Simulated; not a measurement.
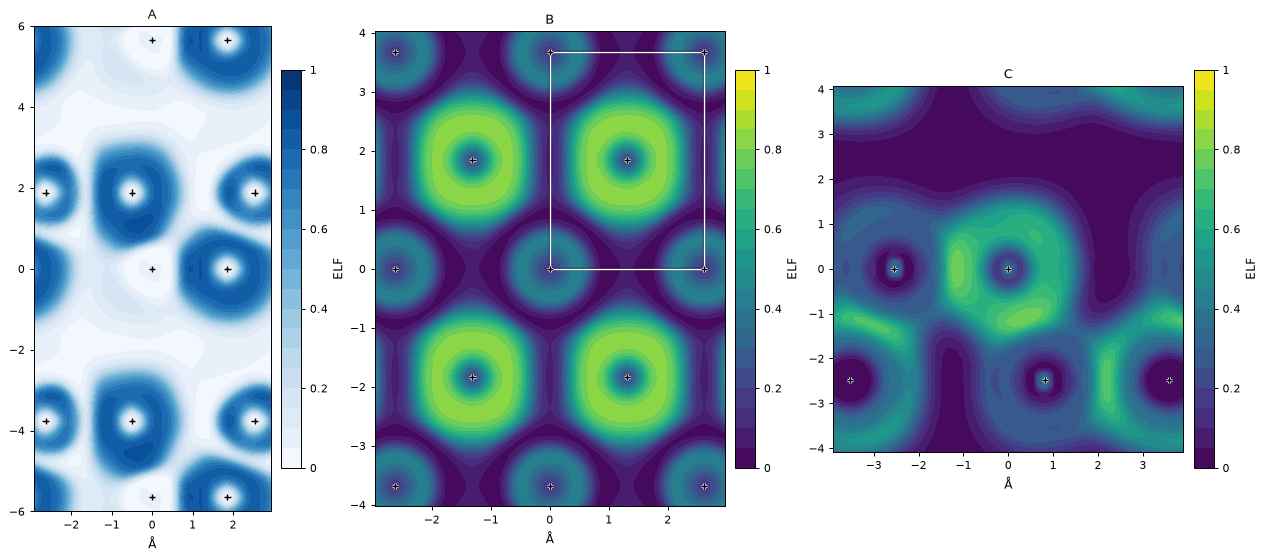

The ELF of 3 systems, each on a plane through atoms (crosses mark nuclei in the plane).

Computed with an electronic-structure code, DFT, PBE, plane waves, PAW.

System 1: ScAlN2, the (110) plane of the conventional cell. Space group P3m1; started from the ordered alloy on wurtzite lattice prototype, which need not be the ambient phase; changed on purpose from its base cell (biaxial xy strain -1.8%); computed pressure about 10 GPa in this cell.

```xyz
4
Lattice="3.2625 0.0000 0.0000 -1.6312 2.8254 0.0000 0.0000 0.0000 5.1666" Properties=species:S:1:pos:R:3 pbc="T T T"
Al    0.0000    1.8836    5.1629
Sc    1.6313    0.9418    2.5274
N     0.0000    1.8836    1.8572
N     1.6313    0.9418    4.6607
```

System 2: Ga2SbAs, the (110) plane of the conventional cell. Space group P3m1; started from the ordered alloy on wurtzite lattice prototype, which need not be the ambient phase; changed on purpose from its base cell (hydrostatic strain +3.5%); computed pressure about −3 GPa in this cell.

System 3: MgO, the (110) plane of the standardised cell. Space group P4/mmm; started from the CsCl prototype, which need not be the ambient phase; changed on purpose from its base cell (epitaxial xy strain -0.9%); computed pressure about 9 GPa in this cell.

```
CELL_PARAMETERS angstrom
2.60105 0.00000 0.00000
0.00000 2.60105 0.00000
0.00000 0.00000 2.61832
ATOMIC_POSITIONS crystal
Mg 0.00000 0.00000 0.00000
O 0.50000 0.50000 0.50000
```

Question: Which map belongs to which system?

Answer: Panel A is system 1, ScAlN2: the plane holds Al, Sc and N. Al–N (1.86 Å): the ELF peaks at about 0.85 between the atoms, as expected for a shared but strongly polarised pair. Panel B is system 3, MgO: the plane holds Mg and O. Mg–O (2.26 Å): the ELF peaks at about 0.85 in the valence shell of O, 0.6 Å from its nucleus, and is about 0.35 at the midpoint; a closed-shell, largely ionic contact. Panel C is system 2, Ga2SbAs: the plane holds As, Sb and Ga. Ga–As (2.55 Å): the ELF peaks at about 0.80 between the atoms: a shared electron pair.

Timing: 3 timed runs behind this (PBE single point; inputs of 2 to 4 atoms) took 0.47 to 4.1 s of wall time each, on 4 threads (processor not recorded). Launch command: `dft run input.yaml --threads 4 --pin off --max-ram 3686MiB --backend cpu --events-out ev --progress --plain --runs-dir out`. The program was a development build.
